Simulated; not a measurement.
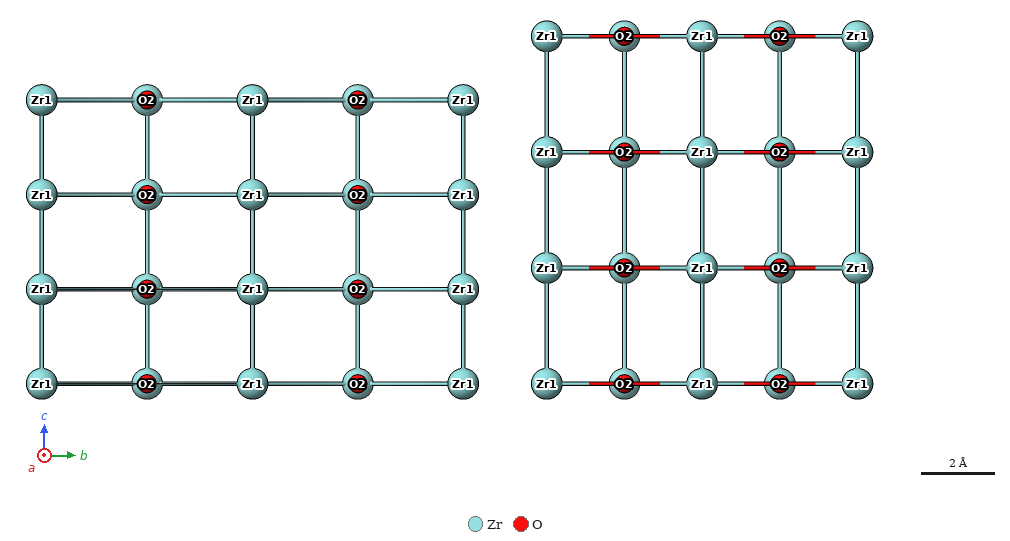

Two geometries of solid ZrO (a generated structure, set up in Cmmm), drawn at one scale. One is the start of a relaxation, the other its converged end. The picture is a ball-and-stick view of the conventional cell (2 times the calculation's cell), repeated 1 × 2 × 3 with one cell outlined, seen along the a axis. Lengths and directions refer to the drawn axes.

Theory: Kohn-Sham DFT of a periodic cell, HSEsol, built-in PAW. (plane-wave cutoff 420 eV; k-point mesh 5 × 5 × 5; occupations fermi-dirac; smearing width 0.05 eV; no spin polarisation; cell and atoms relaxed; force threshold 0.01 eV/Å; at most 40 steps)

> Which one is relaxed?

The right one is the relaxed one. The run lets cell and atoms move. The atoms keep their places relative to the cell (all moves are under 0.005 Å). The drawn cell changes as follows: a 3.653 → 4.302 Å (+17.8 %), b 5.838 → 4.303 Å (−26.3 %), c 2.620 → 3.209 Å (+22.5 %); the volume changes by +6.3 %. Near-neighbour distances that change, for instance: Zr1–O2 2.919 → 2.152 Å, Zr1–Zr1 2.620 → 3.209 Å, Zr1–Zr1 (another image) 3.443 → 3.042 Å, Zr1–O2 (another image) 1.827 → 2.151 Å. New near contacts form, among them: Zr1–O2 (2.92 → 2.15 Å). The space group (tolerance 0.01 Å) goes from Cmmm (No. 65) to P4/mmm (No. 123). After 15 accepted moves (18 points after the start) the energy has fallen by 1625 meV per atom. All forces vanish by symmetry, so only the cell relaxes. Pressure: 55.47 GPa at the start and 0.01 GPa at the end. At 3 points the geometry stayed and the basis and grid were re-selected for the new cell (energy shift of 65.9 meV per atom at most each time). The run took 3.8 min on 1 × NVIDIA H100 80GB HBM3 with 2 threads of AMD EPYC 7R13 Processor (Zen 3), with other jobs on the host, peak memory 1.9 GiB.

Limits of the set-up: the k-point mesh may be coarse for a cell with partly filled bands.
